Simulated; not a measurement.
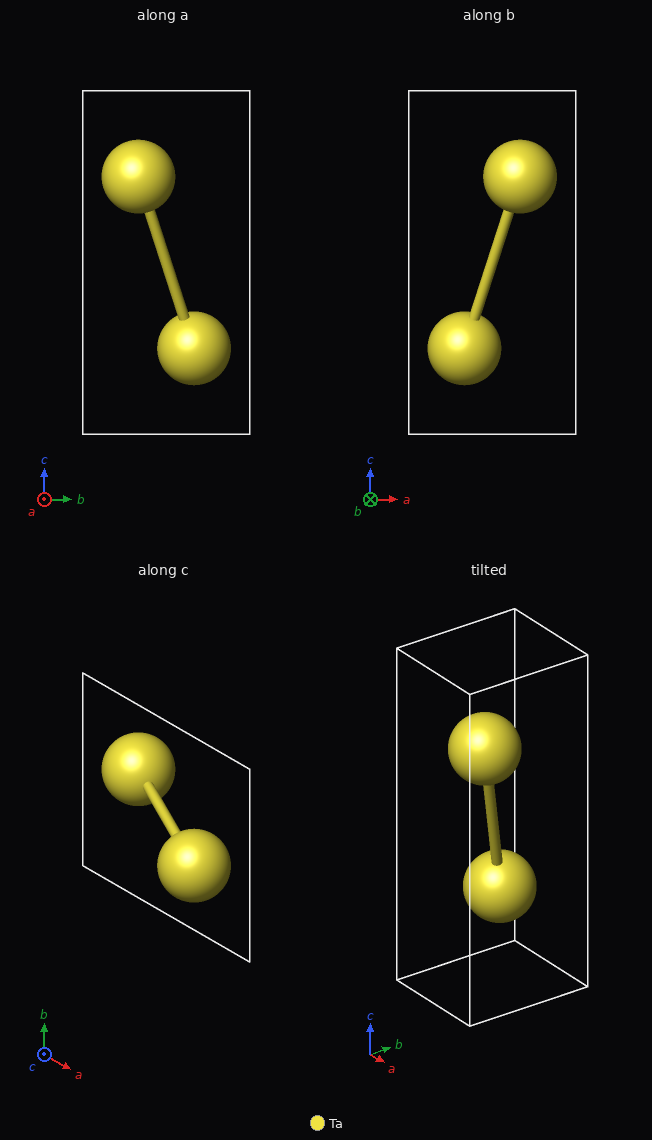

Ball-and-stick drawing of the structure, looking along the a axis, along the b axis, along the c axis and slightly off an axis. Thin lines show the conventional unit cell, with boundary atoms drawn in all their periodic places.

Lattice parameters: a = 2.9378 Å, b = 2.9378 Å, c = 5.2354 Å, α = 90.000°, β = 90.000°, γ = 120.000°.

Put the structure into a CIF with its space group and independent sites.

Answer.
```cif
data_structure
_symmetry_space_group_name_H-M 'P 63/m m c'
_symmetry_Int_Tables_number 194
_cell_length_a 2.9378
_cell_length_b 2.9378
_cell_length_c 5.2354
_cell_angle_alpha 90.000
_cell_angle_beta 90.000
_cell_angle_gamma 120.000
_cell_volume 39.13
loop_
_atom_site_label
_atom_site_type_symbol
_atom_site_symmetry_multiplicity
_atom_site_Wyckoff_symbol
_atom_site_fract_x
_atom_site_fract_y
_atom_site_fract_z
_atom_site_occupancy
Ta1 Ta 2 c 0.3333 0.6667 0.2500 1
```

The initial geometry was a structure type filled with this element by a generator (whether the element takes this form wasn't checked). Earlier steps of the study may have refined or changed the cell and positions. It was run through an electronic-structure code as a DFT input.

At this level of theory the cell isn't at rest (stretched, at -13 GPa), so its distances can differ from those at equilibrium, the more so the softer the solid.

Timing: the PBEsol equation of state behind this (2 atoms in its input) took 1.6 s on 2 threads (processor not recorded). The program was a development build.
